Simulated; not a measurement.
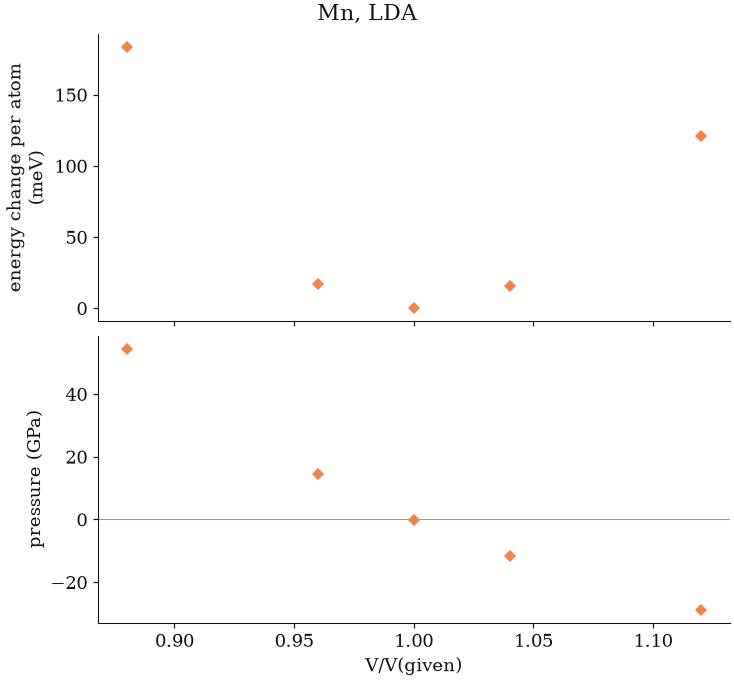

Plotted: energy change per atom and pressure against V/V(given) for Mn, space group P6/mmm (No. 191).

The given structure:
```
CELL_PARAMETERS angstrom
3.81472 0.00000 0.00000
-1.90736 3.30364 0.00000
0.00000 0.00000 2.40523
ATOMIC_POSITIONS crystal
Mn 0.00000 0.00000 0.00000
Mn 0.33333 0.66667 0.50000
Mn 0.66667 0.33333 0.50000
```

Method: plane-wave DFT, scalar-relativistic PAW made under PBE with cores redone for the functional, no dispersion; the given relaxed cell is scaled uniformly, energy at zero smearing counts from the unscaled cell, pressure at the given Fermi-Dirac smearing is positive in compression. Level: LDA, spin-polarised. The state reached is without moments.

wave cutoff 420 eV; smearing width 0.05 eV; k mesh 13×13×17.

V(given) is 10.10 Å³/atom.

The points at V/V(given) 0.92 and 1.08 are left out of the plot. What values does the calculation give there?

```tsv
V/V(given)	energy change per atom (meV)	pressure (GPa)
0.92	75	32.31
1.08	58	-21.14
```

Time and hardware: 7 timed runs behind this (inputs of 3 atoms) took 21 to 33 s of wall time each (median 24 s), on 2 threads (processor not recorded). The program was a development build.
